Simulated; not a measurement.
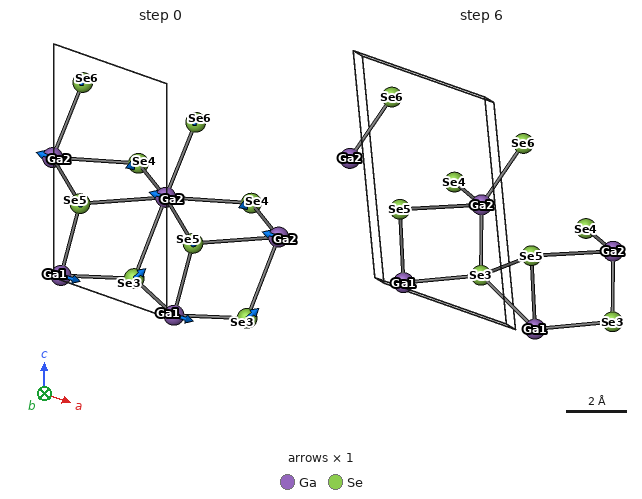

The structure of a crystal of GaSe2 (built on the fluorite_225 type) (coarse preliminary run) before (left) and after (right) a relaxation, at one scale. The blue arrows give the displacements (the part carried along by the change of the cell is left out), at their true length.

Style: ball-and-stick. Shown: the cell of the calculation, reduced to other axes, repeated 2 × 1 × 1 with one cell outlined, along the b axis. Lengths and directions refer to the drawn axes.

All numbers below come from DFT PBE, scalar-relativistic, plane waves, PAW.

The input:
```yaml
crystal:
  lattice:
    - [-3.2437093318, -0.1117504468, -3.1746350909]
    - [-3.3737560933, -3.4198617359, 0.0182963147]
    - [-6.4879438725, 3.141997107, 3.2869107466]
  atoms:
    - { symbol: Ga, position: [1.0161957181, 0.9206167361, 0.0198845706] }
    - { symbol: Ga, position: [0.5336832428, 0.4765563311, 0.5120631701] }
    - { symbol: Se, position: [0.6080226918, 0.6811715898, 0.1169177503] }
    - { symbol: Se, position: [0.1251455842, 0.1263509641, 0.6164467877] }
    - { symbol: Se, position: [0.8459209164, 0.9225420722, 0.3560809564] }
    - { symbol: Se, position: [0.3710318466, 0.3727623067, 0.8786067649] }
basis:
  ecutwfc: 420
kpoints:
  mp_grid: { grid: [6, 6, 6] }
hamiltonian:
  xc: pbe
scf:
  occupations: { method: gaussian, width: 0.1 }
output:
  forces: true
  stress: true
  eigenvalues: true
relax:
  adjacent_minimum: "off"
  f_tol: 0.015
  max_steps: 120
  cell: { stress_tol: 0.15 }
```

Command:
```bash
dft run input.yaml --threads 1 --pin off --max-ram 2560MiB --backend cpu --events-out ev --progress --plain --runs-dir out
```

Summarise the run.

The run was cut off at its time limit before the relaxation converged, so the last structure is only a point on the way. The energy falls by 276 meV per atom in 6 geometry steps. Largest force component: 0.59 eV/Å at the start, 0.6 eV/Å at the end. Pressure: 1.47 GPa at the start and 0.73 GPa at the end. The atom that moves furthest relative to the cell is Ga1 (0.71 Å along [2 1 0]). Largest moves by element: Ga 0.71 Å, Se 0.56 Å. The volume changes by +9.6 %, with a 4.540 → 5.016 Å (+10.5 %), b 4.599 → 4.518 Å (−1.8 %), c 7.923 → 7.747 Å (−2.2 %), α 91.5° → 96.6°, β 106.6° → 111.9°, γ 116.6° → 105.0°. Some distances before and after: Ga1–Se6 3.118 → 4.482 Å, Ga2–Se4 2.913 → 3.663 Å, Se4–Se5 3.154 → 2.414 Å, Se4–Se5 (another image) 3.284 → 3.969 Å. New near contacts form: Se4–Se5 (3.15 → 2.41 Å). Among the angles between lasting bonds that change: Se3–Ga2–Se6 171.4° → 144.7°, Se3–Ga1–Se6 162.4° → 137.0°, Ga1–Se3–Ga2 109.2° → 132.2°. The space group stays P1 (No. 1).

Cost: the PBE cell relaxation behind this (6 atoms in its input) was stopped at its time limit after 15 min of wall time on one thread of Intel Xeon Platinum 8259CL (Skylake/Cascade Lake), with a peak memory of 0.87 GiB. The host was shared, so the time is rough. The program was a development build.
